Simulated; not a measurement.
**WSe: a changed input and its effect**

System: WSe (Fm-3m, 2 atoms in the cell).
Method of the first run: DFT r2SCAN+U, scalar-relativistic, plane waves, PAW, Ueff = 6.2 eV on W d, no spin polarisation.

The structure was built on a prototype by a generator; it need not be a known phase. Text and figures count atoms from 1; the logs count them from 0 in places.

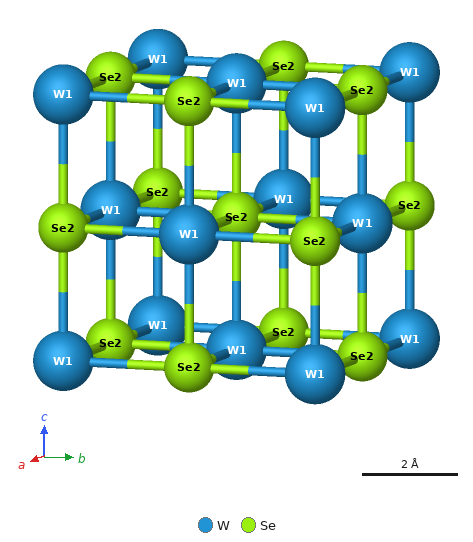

**Figure 1.** The input geometry (ball-and-stick view of the cell 4 times as large as that of the calculation, set on its symmetry axes, seen slightly off an axis; atoms are numbered from 1 in the order of the input). An atom can appear more than once, as a periodic image.

## Input, the first run
```yaml
crystal:
  lattice:
    - [0.0, 2.8530058079, 2.8530058079]
    - [2.8530058079, 0.0, 2.8530058079]
    - [2.8530058079, 2.8530058079, 0.0]
  atoms:
    - { symbol: W, position: [0.0, 0.0, 0.0] }
    - { symbol: Se, position: [0.5, 0.5, 0.5] }
basis:
  ecutwfc: 500
kpoints:
  mp_grid: { grid: [12, 12, 12] }
hamiltonian:
  xc: r2scan
  hubbard: { sites: [{ species: W, l: d, u_eff: 6.2 }] }
scf:
  occupations: { method: gaussian, width: 0.1 }
output:
  forces: true
  stress: true
  eigenvalues: true
```

Command:
```bash
dft run input.yaml --threads 1 --pin off --max-ram 2560MiB --backend cpu --events-out ev --progress --plain --runs-dir out
```

Hardware: 1 thread of Oxide Virtual Turin-like (Zen 5), 32 GiB of memory available, shared host.

## Output, shortened to warnings, some set-up lines, iterations and results (the first run)
```
Basis set: ecut = 500 eV, 1243 PW (Γ), exchange–correlation on 120×120×120 points (64 copies of the dense FFT grid, shifted against one another)
Symmetry: 48 space group operations
k-points: 72 of 1728
Initial density: superposition of atomic densities (chi_scale 0.1, normalization cell, long waves kept (reshape's long-wave potential 0.00 eV rms))
[...]
SCF iter   1: F=—  HF=-15863.775030 eV  |F-HF|=—  |Δ(HF+E_count)|=         —  Δρ=2.05e-2  dr2=1.46e-1  dr2_τ=5.46e-3  ethr=4.82e-4  ⟨swp⟩=1.2  Hψ=15957  notcnv=0
SCF iter   2: F=—  HF=-15864.080509 eV  |F-HF|=—  |Δ(HF+E_count)|=   3.05e-1  Δρ=2.18e-2  dr2=7.87e-2  dr2_τ=1.78e-2  ethr=4.82e-4  ⟨swp⟩=2.0  Hψ=2290  notcnv=0
SCF iter   3: F=—  HF=-15864.699063 eV  |F-HF|=—  |Δ(HF+E_count)|=   6.19e-1  Δρ=2.96e-2  dr2=1.25e-1  dr2_τ=1.35e-2  ethr=2.62e-4  ⟨swp⟩=2.0  Hψ=2631  notcnv=0  defer=77
SCF iter   4: F=—  HF=-15865.244684 eV  |F-HF|=—  |Δ(HF+E_count)|=   5.46e-1  Δρ=2.20e-2  dr2=6.90e-2  dr2_τ=7.46e-3  ethr=2.62e-4  ⟨swp⟩=2.7  Hψ=2733  notcnv=0  defer=77
SCF iter   5: F=—  HF=-15865.574908 eV  |F-HF|=—  |Δ(HF+E_count)|=   3.30e-1  Δρ=6.56e-3  dr2=9.52e-3  dr2_τ=1.99e-3  ethr=2.30e-4  ⟨swp⟩=3.0  Hψ=3297  notcnv=0  defer=107
SCF iter   6: F=—  HF=-15865.547444 eV  |F-HF|=—  |Δ(HF+E_count)|=   2.75e-2  Δρ=7.83e-3  dr2=2.11e-2  dr2_τ=1.72e-3  ethr=3.17e-5  ⟨swp⟩=2.0  Hψ=2946  notcnv=0  defer=107
SCF iter   7: F=—  HF=-15865.588448 eV  |F-HF|=—  |Δ(HF+E_count)|=   4.10e-2  Δρ=3.26e-3  dr2=1.28e-3  dr2_τ=1.49e-4  ethr=3.17e-5  ⟨swp⟩=1.2  Hψ=2291  notcnv=0  defer=107
SCF iter   8: F=—  HF=-15865.601189 eV  |F-HF|=—  |Δ(HF+E_count)|=   1.27e-2  Δρ=1.39e-3  dr2=1.66e-3  dr2_τ=8.65e-5  ethr=4.25e-6  ⟨swp⟩=2.0  Hψ=2230  notcnv=0  defer=107
SCF iter   9: F=—  HF=-15865.601118 eV  |F-HF|=—  |Δ(HF+E_count)|=   7.05e-5  Δρ=7.73e-4  dr2=5.12e-4  dr2_τ=1.07e-5  ethr=4.25e-6  ⟨swp⟩=1.0  Hψ=1558  notcnv=0  defer=107
SCF iter  10: F=—  HF=-15865.601103 eV  |F-HF|=—  |Δ(HF+E_count)|=   1.54e-5  Δρ=2.48e-4  dr2=4.48e-5  dr2_τ=1.02e-6  ethr=1.71e-6  ⟨swp⟩=1.4  Hψ=1594  notcnv=0  defer=107
SCF iter  11: F=—  HF=-15865.601113 eV  |F-HF|=—  |Δ(HF+E_count)|=   1.05e-5  Δρ=2.10e-5  dr2=3.02e-7  dr2_τ=4.09e-9  ethr=1.49e-7  ⟨swp⟩=1.8  Hψ=1701  notcnv=0  defer=107
SCF iter  12: F=-15865.601113 eV  HF=-15865.601113 eV  |F-HF|=3.94e-9  |Δ(HF+E_count)|=   1.24e-7  Δρ=3.66e-6  dr2=1.05e-8  dr2_τ=5.00e-10  ethr=3.33e-10  ⟨swp⟩=9.5  Hψ=7456  …
SCF 1 converged in 12 iterations: F = -15865.601113 eV  dr2 = 1.05e-8
SCF converged after 12 iterations
Free energy (F): -15865.601113 eV
Harris-Foulkes:  -15865.601113 eV  (|F-HF|=3.94e-9)
Internal energy: -15865.569500 eV  (E = F + TS)
E sigma→0 (E₀):  -15865.585306 eV
Entropy (-TS):   -0.031614 eV (-15.807 meV/atom)
Fermi energy:    11.435031 eV
--- Per-component energies (eV) ---
  E_band       = -581.418027
  E_kinetic    = 564.260861
  E_local      = -3217.965305  (includes V_loc(G=0)·N_el)
  E_nonlocal   = -589.175843
  E_hartree    = 1467.166983
  E_xc         = -341.870976
  E_vxc        = -357.446747  (∫ρ·V_xc dr)
  E_hubbard    = 5.443524  (on-site DFT+U / exact-exchange correction)
  E_vhub       = -4.203822  (the Hubbard potential's part of the band-sum identity)
  E_paw        = -10520.173890  (= ΣΔE_a)
  E_vpaw       = 70.690795  (= ΣTr[D̂ρ^β])
  E_aug_tail   = -0.000259  (compensation charges beyond the density's cutoff)
  E_vtau       = 18.085954  (kinetic-family band-sum trace: ∫τ·v_τ [+ j·A + Jᵃ·Aᵃ] dr)
  E_ewald      = -3230.901877
  E_core_change = -2.352719  (= ΣΔE_core)
  E_smearing   = -0.031614  (= −TS)
  E_closure    = 0.000000  (closes the sum)
  Σ components = -15865.601113   (vs F -15865.601113, Δ=0.00e0)
--- Forces (eV/Å), atoms counted from 1 ---
  atom   1  W     -0.00000000    -0.00000000    -0.00000000
  atom   2  Se     0.00000000    -0.00000000    -0.00000000
  max |Σ_I F_I| component: 1.47e-29 eV/Å
--- Stress (GPa, compression-positive) ---
      -14.468253       0.000000      -0.000000
        0.000000     -14.468253      -0.000000
        0.000000      -0.000000     -14.468253
  P = ⅓ Tr σ = -14.4683 GPa (-144.683 kbar)
Occupation matrices written to [file]
```

For the second run the input was changed thus:
```diff
-    - [0.0, 2.8530058079, 2.8530058079]
-    - [2.8530058079, 0.0, 2.8530058079]
-    - [2.8530058079, 2.8530058079, 0.0]
+    - [0.0, 2.8144469487, 2.8144469487]
+    - [2.8144469487, 0.0, 2.8144469487]
+    - [2.8144469487, 2.8144469487, 0.0]
```

Predict how the results change.

With the same functional and potentials, the second run lies 79.1 meV per atom lower. The pressure goes from −14.47 to −12.74 GPa. The volume per atom goes from 23.22 to 22.29 Å³. The cell is scaled evenly with the atoms at fixed fractional positions, so −ΔP/Δ ln V estimates the bulk modulus midway between the two volumes: about 42 GPa. The number of SCF iterations is the same. The plane waves at Γ go from 1243 to 1139.

## Output, shortened to warnings, some set-up lines, iterations and results (the second run)
```
Basis set: ecut = 500 eV, 1139 PW (Γ), exchange–correlation on 120×120×120 points (64 copies of the dense FFT grid, shifted against one another)
Symmetry: 48 space group operations
k-points: 72 of 1728
Initial density: superposition of atomic densities (chi_scale 0.1, normalization cell, long waves kept (reshape's long-wave potential 0.00 eV rms))
[...]
SCF iter   1: F=—  HF=-15864.003942 eV  |F-HF|=—  |Δ(HF+E_count)|=         —  Δρ=2.07e-2  dr2=1.25e-1  dr2_τ=6.56e-3  ethr=4.12e-4  ⟨swp⟩=1.2  Hψ=16024  notcnv=0
SCF iter   2: F=—  HF=-15864.341425 eV  |F-HF|=—  |Δ(HF+E_count)|=   3.37e-1  Δρ=2.15e-2  dr2=7.86e-2  dr2_τ=1.62e-2  ethr=4.12e-4  ⟨swp⟩=2.0  Hψ=2305  notcnv=0
SCF iter   3: F=—  HF=-15864.881578 eV  |F-HF|=—  |Δ(HF+E_count)|=   5.40e-1  Δρ=2.88e-2  dr2=1.17e-1  dr2_τ=1.23e-2  ethr=2.62e-4  ⟨swp⟩=2.0  Hψ=2624  notcnv=0  defer=80
SCF iter   4: F=—  HF=-15865.486131 eV  |F-HF|=—  |Δ(HF+E_count)|=   6.05e-1  Δρ=2.01e-2  dr2=5.64e-2  dr2_τ=8.94e-3  ethr=2.62e-4  ⟨swp⟩=3.0  Hψ=3008  notcnv=0  defer=81
SCF iter   5: F=—  HF=-15865.742737 eV  |F-HF|=—  |Δ(HF+E_count)|=   2.57e-1  Δρ=5.68e-3  dr2=7.25e-3  dr2_τ=1.52e-3  ethr=1.88e-4  ⟨swp⟩=3.0  Hψ=3364  notcnv=0  defer=107
SCF iter   6: F=—  HF=-15865.725757 eV  |F-HF|=—  |Δ(HF+E_count)|=   1.70e-2  Δρ=6.02e-3  dr2=1.02e-2  dr2_τ=9.94e-4  ethr=2.42e-5  ⟨swp⟩=2.0  Hψ=2813  notcnv=0  defer=107
SCF iter   7: F=—  HF=-15865.752120 eV  |F-HF|=—  |Δ(HF+E_count)|=   2.64e-2  Δρ=2.50e-3  dr2=7.20e-4  dr2_τ=9.24e-5  ethr=2.42e-5  ⟨swp⟩=1.5  Hψ=2619  notcnv=0  defer=107
SCF iter   8: F=—  HF=-15865.759485 eV  |F-HF|=—  |Δ(HF+E_count)|=   7.36e-3  Δρ=1.08e-3  dr2=9.50e-4  dr2_τ=4.70e-5  ethr=2.40e-6  ⟨swp⟩=2.0  Hψ=2259  notcnv=0  defer=107
SCF iter   9: F=—  HF=-15865.759415 eV  |F-HF|=—  |Δ(HF+E_count)|=   6.94e-5  Δρ=4.98e-4  dr2=2.10e-4  dr2_τ=5.18e-6  ethr=2.40e-6  ⟨swp⟩=1.2  Hψ=1599  notcnv=0  defer=107
SCF iter  10: F=—  HF=-15865.759394 eV  |F-HF|=—  |Δ(HF+E_count)|=   2.09e-5  Δρ=1.60e-4  dr2=1.63e-5  dr2_τ=4.92e-7  ethr=7.01e-7  ⟨swp⟩=1.7  Hψ=1644  notcnv=0  defer=107
SCF iter  11: F=—  HF=-15865.759400 eV  |F-HF|=—  |Δ(HF+E_count)|=   5.74e-6  Δρ=1.57e-5  dr2=1.31e-7  dr2_τ=2.79e-9  ethr=5.42e-8  ⟨swp⟩=2.0  Hψ=1747  notcnv=0  defer=107
SCF iter  12: F=-15865.759400 eV  HF=-15865.759400 eV  |F-HF|=1.87e-10  |Δ(HF+E_count)|=   1.00e-7  Δρ=1.60e-6  dr2=1.56e-9  dr2_τ=7.00e-11  ethr=3.33e-10  ⟨swp⟩=8.8  Hψ=7263 …
SCF 1 converged in 12 iterations: F = -15865.759400 eV  dr2 = 1.56e-9
SCF converged after 12 iterations
Free energy (F): -15865.759400 eV
Harris-Foulkes:  -15865.759400 eV  (|F-HF|=1.87e-10)
Internal energy: -15865.730322 eV  (E = F + TS)
E sigma→0 (E₀):  -15865.744861 eV
Entropy (-TS):   -0.029079 eV (-14.539 meV/atom)
Fermi energy:    12.176516 eV
--- Per-component energies (eV) ---
  E_band       = -562.599706
  E_kinetic    = 565.607166
  E_local      = -3149.450660  (includes V_loc(G=0)·N_el)
  E_nonlocal   = -589.289401
  E_hartree    = 1442.091990
  E_xc         = -342.587860
  E_vxc        = -358.462802  (∫ρ·V_xc dr)
  E_hubbard    = 5.551010  (on-site DFT+U / exact-exchange correction)
  E_vhub       = -4.103521  (the Hubbard potential's part of the band-sum identity)
  E_paw        = -10520.133281  (= ΣΔE_a)
  E_vpaw       = 70.799125  (= ΣTr[D̂ρ^β])
  E_aug_tail   = -0.000259  (compensation charges beyond the density's cutoff)
  E_vtau       = 18.115146  (kinetic-family band-sum trace: ∫τ·v_τ [+ j·A + Jᵃ·Aᵃ] dr)
  E_ewald      = -3275.166307
  E_core_change = -2.352719  (= ΣΔE_core)
  E_smearing   = -0.029079  (= −TS)
  E_closure    = -0.000000  (closes the sum)
  Σ components = -15865.759400   (vs F -15865.759400, Δ=0.00e0)
--- Forces (eV/Å), atoms counted from 1 ---
  atom   1  W     -0.00000000     0.00000000     0.00000000
  atom   2  Se     0.00000000    -0.00000000     0.00000000
  max |Σ_I F_I| component: 7.36e-30 eV/Å
--- Stress (GPa, compression-positive) ---
      -12.742243       0.000000       0.000000
        0.000000     -12.742243       0.000000
        0.000000       0.000000     -12.742243
  P = ⅓ Tr σ = -12.7422 GPa (-127.422 kbar)
Occupation matrices written to [file]
```

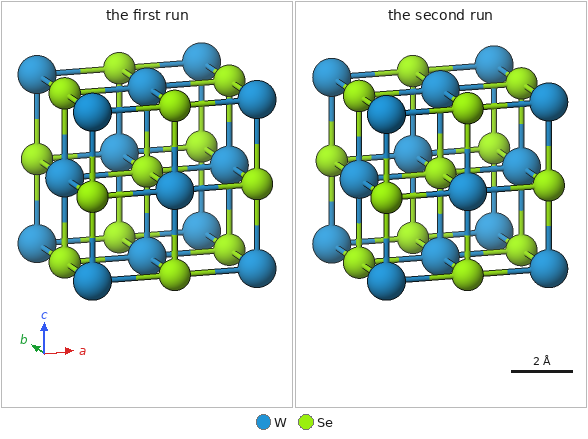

**Figure 2.** The two input geometries at one scale (ball-and-stick view of the cell 4 times as large as that of the calculation, set on its symmetry axes, seen slightly off an axis). No atom moves by more than 0.005 Å relative to the cell. The drawn cell changes as follows: a = b = c 5.706 → 5.629 Å (−1.4 %); the volume changes by −4.0 %. Among the contacts that change: Se–W 2.853 → 2.814 Å.

## The two runs side by side

| quantity | the first run | the second run |
| --- | --- | --- |
| outcome | converged | converged |
| free energy per atom (eV) | −7932.8006 | −7932.8797 |
| energy per atom, smearing taken to zero (eV) | −7932.7927 | −7932.8724 |
| gap on the mesh (eV) | 0.00 | 0.00 |
| pressure (GPa) | −14.47 | −12.74 |
| volume per atom (Å³) | 23.22 | 22.29 |
| largest force (eV/Å) | 0.000 | 0.000 |
| SCF iterations | 12 | 12 |
| irreducible k-points | 72 | 72 |
| plane waves at Γ | 1243 | 1139 |
| wall time (shared host) | 12 s | 12 s |

For both runs: Spin–orbit coupling is left out, which matters for W. For the first run: The cell is under a tension of 14.5 GPa at this level, so it is not at its volume of zero pressure. For the second run: The cell is under a tension of 12.7 GPa at this level, so it is not at its volume of zero pressure.
